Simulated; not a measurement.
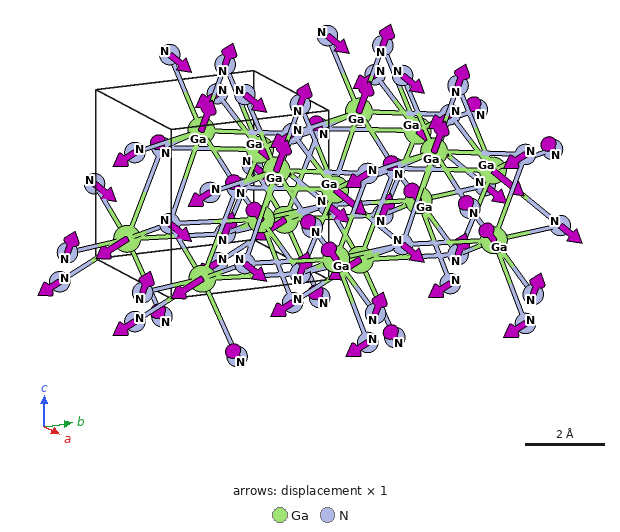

A relaxation of crystalline GaN (built on the FeSi (B20)_198 type) (coarse preliminary run). The starting structure is drawn; purple arrows show the displacements (the part carried along by the change of the cell is left out), at their true length.

The picture is a ball-and-stick view of the cell of the calculation, repeated 2 × 2 × 1 with one cell outlined, seen from a free direction.

Case: FeSi (B20) type (P2_13, No. 198).

Method: DFT PBE, scalar-relativistic, plane waves, PAW. (plane-wave cutoff 420 eV; k-point mesh 4 × 4 × 4; occupations gaussian; smearing width 0.1 eV; no spin polarisation; cell and atoms relaxed; force threshold 0.04 eV/Å; at most 70 steps)

> Atoms of which element are displaced furthest, and by how much?

Gallium: up to 1.06 Å, against 0.74 Å for nitrogen.

> Describe the change and its energy.

The largest moves relative to the cell, 1.06 Å, are those of Ga atoms. By element the largest moves are Ga 1.06 Å, N 0.74 Å. The volume changes by +7.0 %, with a = b = c 4.447 → 4.548 Å (+2.3 %). Among the contacts that change: Ga–N 2.503 → 3.771 Å, Ga–N 2.327 → 1.969 Å, Ga–N 2.230 → 1.969 Å. Bond angles that change, for instance: Ga–N–Ga 71.7° → 109.5°, N–Ga–N 74.2° → 109.5°, Ga–N–Ga 137.4° → 109.5°. The space group (tolerance 0.01 Å) goes from P2_13 (No. 198) to F-43m (No. 216). After 12 accepted moves (15 points after the start) the energy has fallen by 1598 meV per atom. Largest force component: 1.5 eV/Å at the start, 0.00056 eV/Å at the end. Pressure: −6.16 GPa at the start and 0.02 GPa at the end. The line search rejected the trial step at point 10 of the run, counted from 0. At 2 points the geometry stayed and the basis and grid were re-selected for the new cell (energy shift of 3.1 meV per atom at most each time). Cost: 34 s on 1 thread of Intel(R) Xeon(R) 6975P-C (Granite Rapids) (shared host), peak memory 0.38 GiB.
